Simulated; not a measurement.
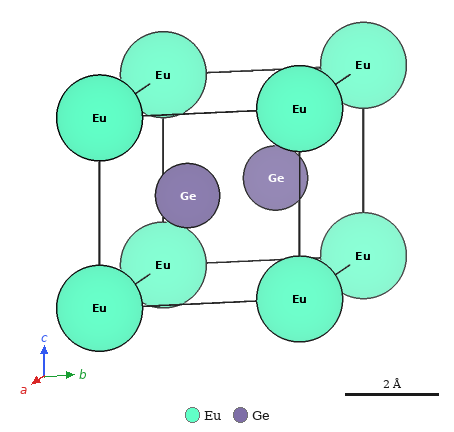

Crystal structure, spheres-only style, seen slightly off an axis. The parallelepiped is the conventional unit cell.

EuGe2, AlB₂ type, space group P6/mmm (No. 191), a = 4.415 Å, b = 4.415 Å, c = 4.217 Å, α = 90.00°, β = 90.00°, γ = 120.00°. Its origin is a structure type filled with these elements by a generator (whether the compound takes this form wasn't checked). Earlier steps of the study, as a rule a relaxation of our own, may have changed the cell and positions, so they can lie some per cent off the listed ones. It went into a calculation with the program.

This one geometry was computed with an electronic-structure code (DFT, plane waves, PAW) at three levels of theory: r2SCAN, LDA and PBEsol.

Which level gives the highest pressure at this volume, and what does that say about its equilibrium volume?

Highest: r2SCAN (-0.9 GPa), which points to the largest equilibrium volume. Lowest, with the smallest volume: LDA (-5.0 GPa). Levels within 0.5 GPa of each other can't be told apart.

How does the band gap change with the level of theory?

All levels give a metal.

Collect the results in a table.

| level | cutoff (eV) | k-mesh of the run's cell | gap (eV) | pressure (GPa) | absolute moment (μB/atom) |
| --- | --- | --- | --- | --- | --- |
| r2SCAN | 500 | 10×10×8 | metal | -0.9 | 2.34 |
| LDA | 420 | 10×10×8 | metal | -5.0 | 2.31 |
| PBEsol | 420 | 10×10×8 | metal | -3.1 | 2.32 |

Gaps are taken on the k-mesh, the band path or extra points of each run.

Wall-clock times with 3 atoms in the input: PBEsol single point, 12 s; LDA single point, 15 s; r2SCAN single point, 54 s. They ran on 2 threads of Arm Neoverse V2. Launch command: `dft run input.yaml --threads 2 --pin off --max-ram 2662MiB --backend cpu --events-out ev --progress --plain --runs-dir out`. This isn't a like-for-like benchmark. The hosts were shared with other jobs. The program was a development build.
